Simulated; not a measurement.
SbPt: geometry relaxation (part 2 of 2)

The same run, continued: SbPt (2 atoms in the cell); DFT with PBE, PAW plane waves, no spin polarisation; cutoff 420 eV, 8×8×8 k-mesh, Methfessel–Paxton smearing of 0.0709 eV. The structure is a generated one, with these elements put on the sites of a known structure type; it need not be a known phase. It belongs to a series of runs on one base structure; here: semilocal partner.

Geometry of the input (Å; fractional positions):
```
0.0000  2.8185  2.8185
2.8185  0.0000  2.8185
2.8185  2.8185  0.0000
Pt 0.0000  0.0000  0.0000
Sb 0.5000  0.5000  0.5000
```

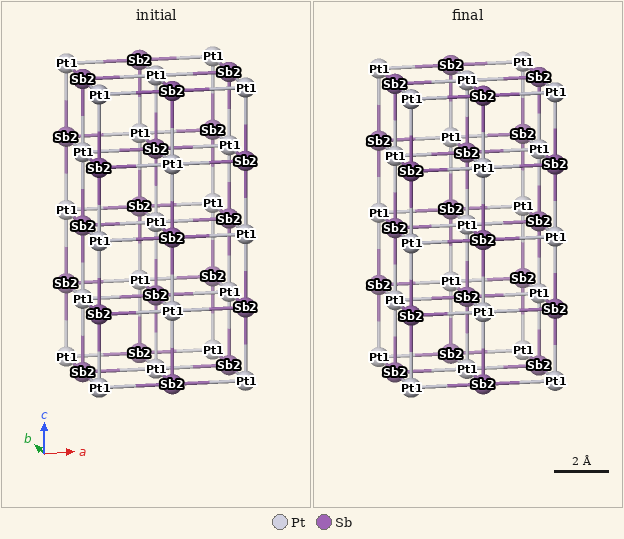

Figure 1. Before (left) and after (right) the relaxation, at one scale (ball-and-stick view of the cell 4 times as large as that of the calculation, set on its symmetry axes, repeated 1 × 1 × 2, seen slightly off an axis). Over 3 geometry steps the energy falls by 18.8 meV per atom. All forces vanish by symmetry, so only the cell relaxes. The pressure goes from −5.26 to −0.02 GPa. The line search rejected the trial step at point 1 (counted from 0) and went back. The atoms keep their places relative to the cell (all moves are under 0.005 Å). Cell: a = b = c 5.637 → 5.547 Å (−1.6 %). Volume −4.7 %. Among the contacts that change: Pt1–Sb2 2.819 → 2.773 Å. The space group stays Fm-3m (No. 225). A last SCF at the same geometry on a re-selected plane-wave basis shifts the energy by +0.4 meV per atom. (Atoms are counted from 1 in the order of the input.)

```
basis re-selected at this cell: Δ(F+E_penalty+E_count) = +8.620e-4 eV, ΔP = +0.013 GPa vs the last step (what re-selecting the basis moved, of the pressure what is left beyond the Pulay correction that the steps carried, after the strain that the cell walked since its last selection, with what the two solves' SCF thresholds leave and, on support functions, any second-order correction that the steps lacked; it is no measure of the basis error at this ecutwfc). This SCF's stress stands 2.25e-2 GPa from its target on what of the cell is left free (relax.cell.stress_tol is 5.00e-2 GPa) and its largest allowed force component is 1.57e-28 eV/Å (relax.f_tol is 3.00e-2 eV/Å): within both
SCF converged after 5 iterations
Stability not checked: this state was not tested for a lower state beside it, because cold or Methfessel-Paxton smearing, or corrected tetrahedra, fill the levels in a way that the test cannot read (fill_not_monotonic; see scf.lower_state_search)
Free energy (F): -19008.063614 eV
Harris-Foulkes:  -19008.063614 eV  (|F-HF|=3.64e-12)
Internal energy: -19008.062621 eV  (E = F + TS)
E sigma→0 (E₀):  -19008.063366 eV
Entropy (-TS):   -0.000992 eV (-0.496 meV/atom)
Fermi energy:    15.158958 eV
--- Per-component energies (eV) ---
  E_band       = -359.793599
  E_kinetic    = 847.179510
  E_local      = -3327.868489  (includes V_loc(G=0)·N_el)
  E_nonlocal   = 564.156708
  E_hartree    = 1372.202615
  E_xc         = -400.815594
  E_vxc        = -399.906936  (∫ρ·V_xc dr)
  E_paw        = -14031.958713  (= ΣΔE_a)
  E_vpaw       = -787.759761  (= ΣTr[D̂ρ^β])
  E_aug_tail   = 0.000194  (compensation charges beyond the density's cutoff)
  E_ewald      = -4030.958851
  E_smearing   = -0.000992  (= −TS)
  E_closure    = 0.000000  (closes the sum)
  Σ components = -19008.063614   (vs F -19008.063614, Δ=0.00e0)
--- Forces (eV/Å), atoms counted from 1 ---
  atom   1  Pt    -0.00000000    -0.00000000    -0.00000000
  atom   2  Sb     0.00000000    -0.00000000    -0.00000000
  max |Σ_I F_I| component: 2.91e-28 eV/Å
--- Stress (GPa, compression-positive) ---
       -0.022535       0.000000       0.000000
       -0.000000      -0.022535      -0.000000
        0.000000      -0.000000      -0.022535
  P = ⅓ Tr σ = -0.0225 GPa (-0.225 kbar)
--- Band table (eV; the first three rows and the last of 29) ---
  k-point 0: bands = ["-82.8385", "-37.0935", "-37.0935", "-37.0935", "-13.9566", "-13.9566", "-13.9359", "-13.9359", "-13.9359", "3.1630", "12.0894", "12.0894", "12.0894", "12.1549", "12.1549", "16.5292", "16.5292", "16.5292", "19.8432", "23.2986", "26.0037"]
  k-point 1: bands = ["-82.8384", "-37.0945", "-37.0937", "-37.0937", "-13.9550", "-13.9550", "-13.9351", "-13.9343", "-13.9343", "3.3957", "11.8475", "11.8475", "11.8728", "12.1923", "12.1923", "15.2723", "17.0021", "17.0021", "21.1074", "23.0390", "24.6931"]
  k-point 2: bands = ["-82.8384", "-37.0969", "-37.0943", "-37.0943", "-13.9513", "-13.9513", "-13.9333", "-13.9301", "-13.9301", "4.0702", "10.9631", "11.2838", "11.2838", "12.4281", "12.4281", "13.8612", "18.0457", "18.0457", "21.0286", "23.2252", "23.2252"]
  k-point 28: bands = ["-82.8383", "-37.0978", "-37.0978", "-37.0966", "-13.9577", "-13.9446", "-13.9292", "-13.9292", "-13.9167", "5.7900", "10.4627", "10.8826", "10.8826", "13.1187", "13.2727", "13.7098", "13.7098", "14.2391", "21.6520", "22.9049", "24.2995"]
--- Relaxed structure (4 steps of the walk, 3 accepted, 1 SCFs on fresh bases) ---
  F+E_penalty+E_count = -19008.06361392 eV   max|allowed force component| = 1.572e-28 eV/Å   (the final SCF, on the basis selected at the relaxed cell)
  cell:  # Å, volume = 42.6672 Å³
    - [-1.2228892814344736e-33, 2.7734559692428182, 2.7734559692428182]
    - [2.7734559692428182, -1.0190744711837968e-34, 2.7734559692428182]
    - [2.7734559692428182, 2.7734559692428182, -9.171669659212062e-34]
  atoms:
    - { symbol: Pt, position: [5.9233773346011e-47, -6.441268249101742e-47, -7.023895527914964e-47] }
    - { symbol: Sb, position: [0.49999999999999994, 0.49999999999999994, 0.49999999999999994] }
--- Löwdin populations: 2 sites ---
  site symbol       q [e]
     0     Pt     17.9878
     1     Sb     14.8849
  spilling = 0.003857 (of n_electrons = 33.000000)
--- Bader charges: 2 sites ---
  site symbol  charge [e]  shift [e]
     0     Pt     -0.7490     0.0002
     1     Sb      0.7490     0.0002
  estimated error of the sums over rays = 3.5e-4 e
```

### Trajectory as extended XYZ (Å, eV, eV/Å), 5 frames, from step=1 to step=5
```
2
Lattice="0.0000 2.8185 2.8185 2.8185 0.0000 2.8185 2.8185 2.8185 0.0000" Properties=species:S:1:pos:R:3:forces:R:3 step=1 energy=-19008.02692 pressure_GPa=-5.26
Pt    0.0000    0.0000    0.0000    0.0000   0.0000   0.0000
Sb    2.8185    2.8185    2.8185    0.0000   0.0000   0.0000
2
Lattice="0.0000 2.6896 2.6896 2.6896 0.0000 2.6896 2.6896 2.6896 0.0000" Properties=species:S:1:pos:R:3:forces:R:3 step=2 energy=-19007.91352 pressure_GPa=14.32 accepted=F
Pt    0.0000    0.0000    0.0000    0.0000   0.0000   0.0000
Sb    2.6896    2.6896    2.6896    0.0000   0.0000   0.0000
2
Lattice="0.0000 2.7814 2.7814 2.7814 0.0000 2.7814 2.7814 2.7814 0.0000" Properties=species:S:1:pos:R:3:forces:R:3 step=3 energy=-19008.06305 pressure_GPa=-1.07
Pt    0.0000    0.0000    0.0000    0.0000   0.0000   0.0000
Sb    2.7814    2.7814    2.7814    0.0000   0.0000   0.0000
2
Lattice="0.0000 2.7735 2.7735 2.7735 0.0000 2.7735 2.7735 2.7735 0.0000" Properties=species:S:1:pos:R:3:forces:R:3 step=4 energy=-19008.06448 pressure_GPa=-0.04
Pt    0.0000    0.0000    0.0000    0.0000   0.0000   0.0000
Sb    2.7735    2.7735    2.7735    0.0000   0.0000   0.0000
2
Lattice="0.0000 2.7735 2.7735 2.7735 0.0000 2.7735 2.7735 2.7735 0.0000" Properties=species:S:1:pos:R:3:forces:R:3 step=5 energy=-19008.06361 pressure_GPa=-0.02
Pt    0.0000    0.0000    0.0000    0.0000   0.0000   0.0000
Sb    2.7735    2.7735    2.7735    0.0000   0.0000   0.0000
```

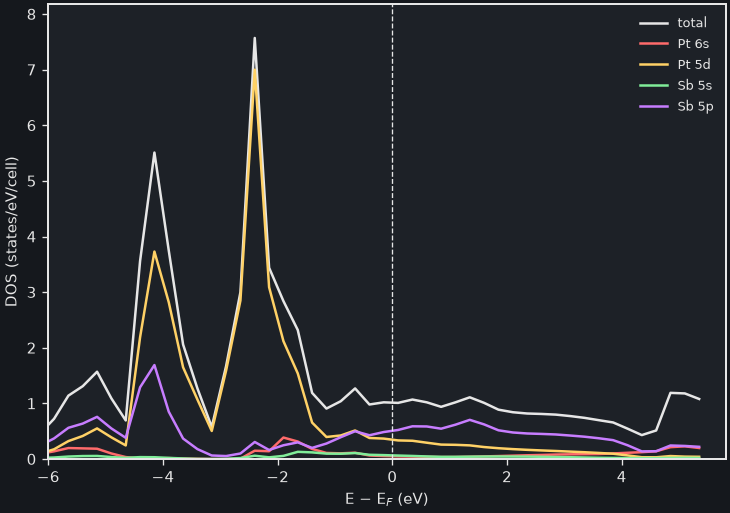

Figure 2. Density of states (projected on Löwdin-orthogonalised atomic shells), with energies from the Fermi level. There are states at the Fermi level: a metal at this level of theory.

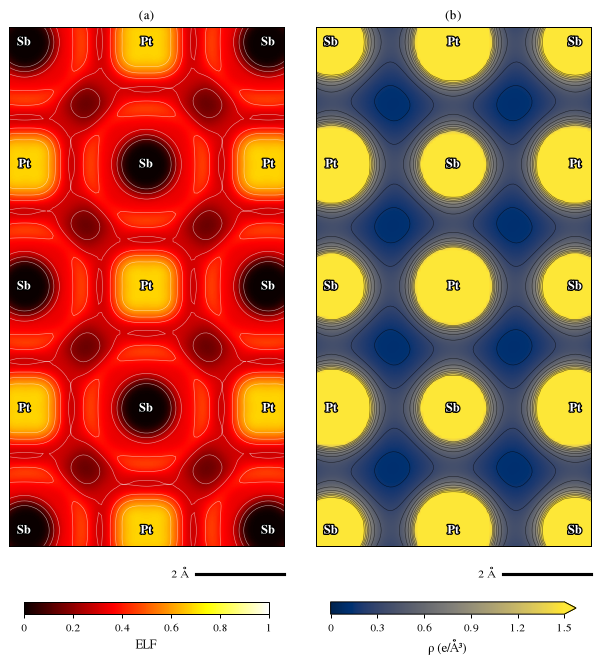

Figure 3. (a) ELF; (b) valence charge density (pseudo) on the (100) plane of the conventional cell. The section cuts through Pt and Sb sites. Sb–Pt (2.77 Å): ρ is about 0.38 e/Å³ halfway; the ELF is about 0.45 at the midpoint. Away from the nuclei the density in this plane falls to 0.11 e/Å³ at its lowest. The strong features right at Pt lie inside the PAW spheres (semicore, d or f shells) and say nothing about bonding. In a PAW calculation such maps are meaningful between the atoms, not at the nuclei.

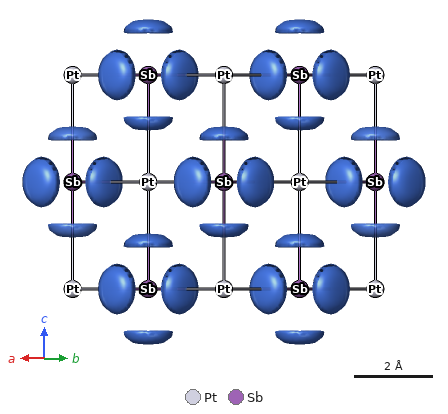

Figure 4. Isosurface of the electron localisation function at 0.4 (blue), seen along [110]. Only the valence region is drawn (cores and ρ < 0.01 e/Å³ removed). Sticks mark near contacts. The outline is the cell set on symmetry axes. Profiles from the grid: Sb–Pt (2.77 Å): the ELF is about 0.45 at the midpoint.

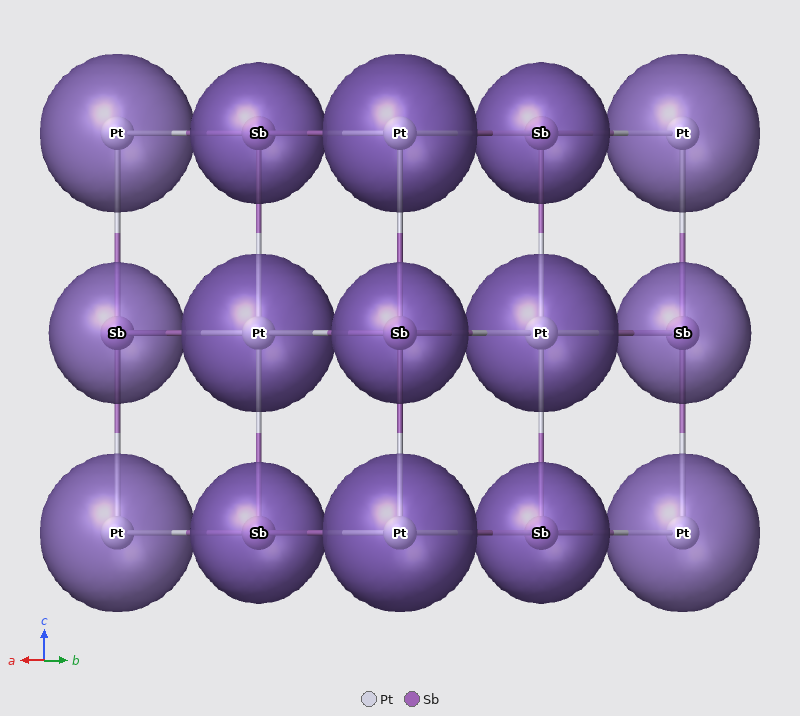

Figure 5. Isosurface of the valence electron density at 0.6 e/Å³ (purple), seen along [110]. Sticks mark near contacts. The outline is the cell set on symmetry axes. At this value the density breaks into separate islands; it holds about 75 % of the electrons treated as valence (semicore included). It is pinched off along the Sb–Pt (2.77 Å) contacts. On the grid the lowest density along these lines, outside the cores, is 0.38 e/Å³ (Sb–Pt, 2.77 Å).

### Key numbers

```csv
quantity,value
outcome,converged
space group (tolerance 0.01 Å),Fm-3m (225)
electrons treated,33
free energy,−19008.0636 eV
Fermi energy,15.159 eV
pressure,−0.02 GPa
final volume,42.67 Å³
electronic character,metal
largest force (length of the vector) at the end,under 0.001 eV/Å
final cell,"a = 3.922 Å, b = 3.922 Å, c = 3.922 Å, α = 60.00°, β = 60.00°, γ = 60.00°"
wall time,17 s (CPU time 33 s)
peak memory,0.34 GiB
```

Spin–orbit coupling is left out, which matters for Pt.

Hardware: 2 threads of Arm Neoverse N1. The host was shared, and the program was a development build.
